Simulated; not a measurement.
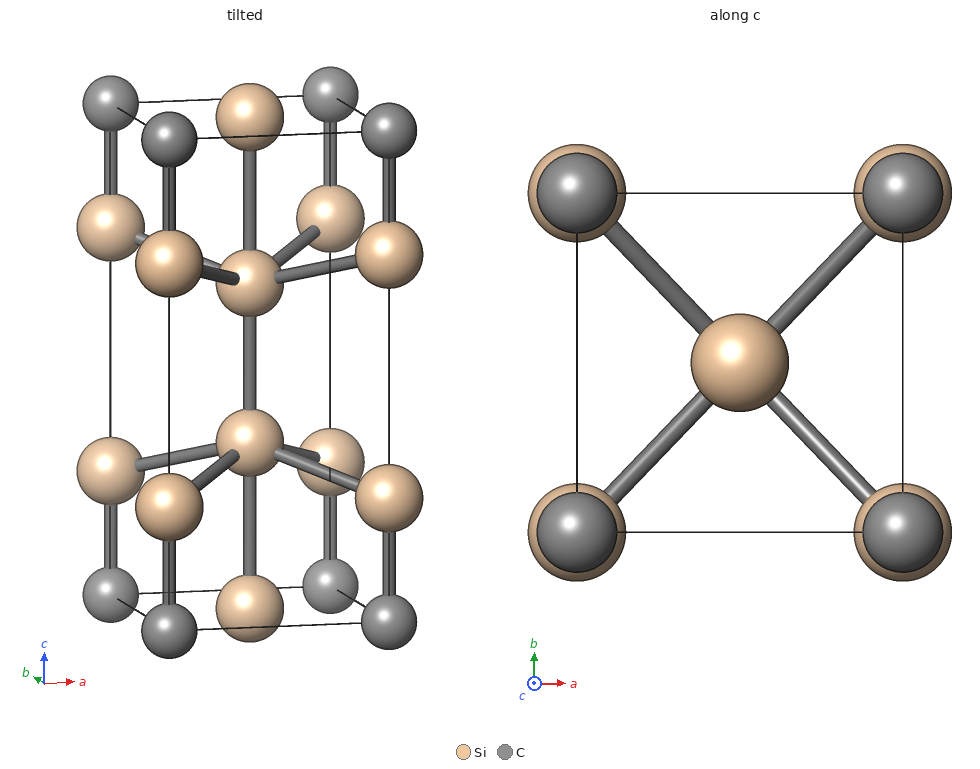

Drawn in the ball-and-stick manner and seen slightly off an axis and along the c axis. The conventional unit cell is drawn as a box. Cell: a = 3.36 Å, b = 3.50 Å, c = 7.37 Å, α = 90.00°, β = 90.00°, γ = 90.00°.

Starting structure: a structure type filled with these elements by a generator (whether the compound takes this form wasn't checked). Earlier steps of the study may have refined or changed the cell and positions. It was the input of a calculation with the program.

**Explain the picture.**

The formula is Si$_{5}$C. The symmetry is that of Pmmm (No. 47), on a primitive orthorhombic lattice. Counting shared atoms by their share gives 5 Si, 1 C, or 6 atoms. C sits among two Si in a linear arrangement at about 1.9 Å. Si takes three kinds of site: 2t with six Si at about 2.4 to 2.5 Å; 2q with four Si and one C (about 2.5 Å to Si, 1.9 Å to C); 1f with two Si in a linear arrangement at about 2.5 Å. The bonds build a three-dimensional framework.

The calculation used DFT PBE, scalar-relativistic, plane waves, PAW, with plane-wave cutoff 420 eV, k-grid 12×10×6, Gaussian smearing of 0.1 eV, no spin polarisation.

**What is the band gap, if any?**

No gap: in this calculation bands cross the Fermi level.

**List the Bader charges.**

Si -0.02 to +0.74 e; C -2.11 e.

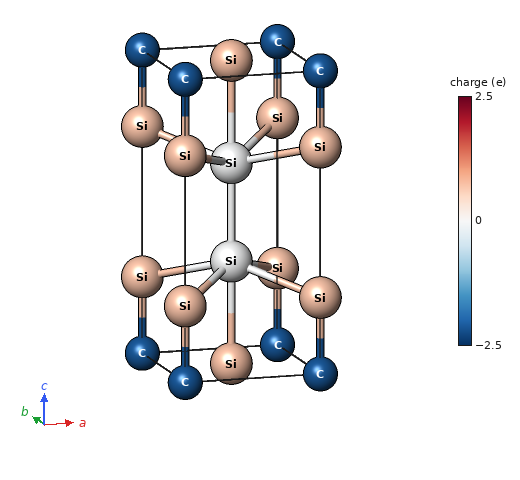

The atoms coloured by those charges. The run's cell of 6 atoms is drawn.

**Has the structure come to rest?**

Yes. All forces vanish to within 0.01 eV/Å. The pressure is 0.0 GPa, close to zero.

Run time: the PBE single point behind this (6 atoms in its input) took 50 s of wall time on one thread of AMD EPYC 9B45 (Zen 5), with a peak memory of 0.68 GiB. Command: `dft run input.yaml --threads 1 --pin off --max-ram 2560MiB --backend cpu --events-out ev --progress --plain --runs-dir out`. The host was shared with other jobs. The program was a development build.
